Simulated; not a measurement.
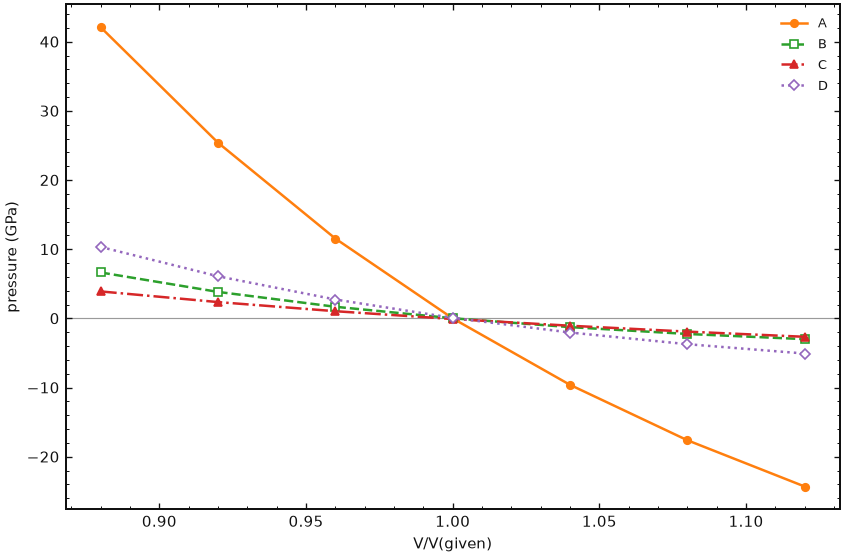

The figure shows the pressure against V/V(given), with one curve for each element, for C, Ga, La and Tl (all in space group P6_3/mmc (No. 194)). The labels are replaced by letters.

How it was computed, with an electronic-structure code: plane-wave DFT, scalar-relativistic PAW made under PBE with cores redone for the functional, no dispersion; the given relaxed cell is scaled uniformly, energy at zero smearing counts from the unscaled cell, pressure at the given Fermi-Dirac smearing is positive in compression. Level: PBEsol, no spin polarisation.

- wave cutoff: 420 eV

### Which letter stands for which compound?

A: C; B: Tl; C: La; D: Ga.

Caveats: bonds stretch with the cell, so the curve is stiffer than the relaxed crystal (C).

Time and hardware: 28 timed runs behind this (PBEsol equation of state; inputs of 4 atoms) took 0.36 to 6.8 s of wall time each (median 4 s), on 2 to 4 threads (processor not recorded). The program was a development build.
